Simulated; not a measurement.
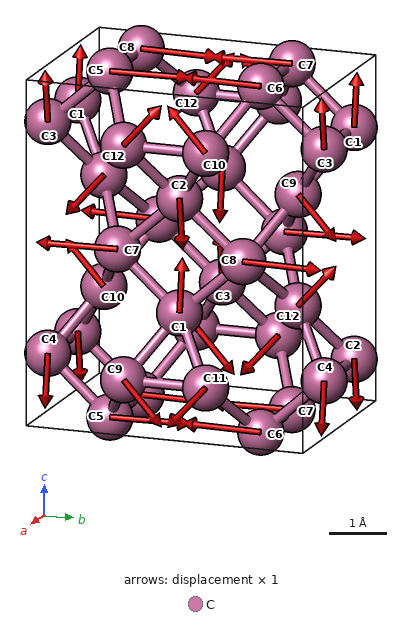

This is a relaxation of crystalline C (a generated structure, set up in Immm) (coarse preliminary run). The starting structure is drawn; red arrows show the displacements (the part carried along by the change of the cell is left out), at their true length.

A ball-and-stick model of the conventional cell (2 times the calculation's cell), seen slightly off an axis. Lengths and directions refer to the drawn axes.

Theory: DFT PBE, scalar-relativistic, plane waves, PAW. (plane-wave cutoff 420 eV; k-point mesh 6 × 6 × 6; occupations gaussian; smearing width 0.1 eV; no spin polarisation; cell and atoms relaxed; force threshold 0.04 eV/Å; at most 70 steps)

> What happened in the run?

Over 50 accepted moves (61 points after the start) the energy falls by 1593 meV per atom. The largest force component goes from 5.1 to 0.024 eV/Å. The pressure goes from 117.93 to 0.04 GPa. The line search rejected the trial steps at points 12, 15, 22, 37, 39, 54 of the run, counted from 0. At 5 points the geometry stayed and the basis and grid were re-selected for the new cell (energy shift of 136 meV per atom at most each time). The largest moves relative to the cell, 1.51 Å, are those of C5, C6, C7 and C8. C5 goes along +b. The volume changes by +197.4 %, with a 3.675 → 3.339 Å (−9.1 %), b 5.191 → 10.355 Å (+99.5 %), c 6.322 → 10.374 Å (+64.1 %). Some distances before and after: C1–C7 1.574 → 3.935 Å, C1–C10 2.121 → 4.445 Å, C1–C11 1.541 → 3.784 Å, C1–C2 2.087 → 1.446 Å. New near contacts form: C1–C2 (2.09 → 1.45 Å), C1–C3 (2.16 → 1.67 Å), C2–C4 (2.16 → 1.67 Å), C3–C4 (2.09 → 1.45 Å). Near contacts open: C1–C11 (1.54 → 3.78 Å), C1–C7 (1.57 → 3.94 Å), C1–C8 (1.57 → 3.94 Å), C1–C9 (1.54 → 3.78 Å). Among the angles between lasting bonds that change: C6–C11–C7 82.0° → 91.7°, C10–C7–C11 79.2° → 74.1°, C6–C7–C10 131.0° → 135.9°. The space group stays Immm (No. 71).

The PBE cell relaxation behind this (12 atoms in its input) took 11 min (wall time) on one thread of Arm Neoverse V1, with a peak memory of 0.54 GiB. Command: `dft run input.yaml --threads 1 --pin off --max-ram 2560MiB --backend cpu --events-out ev --progress --plain --runs-dir out`. The host was shared, and the program was a development build.
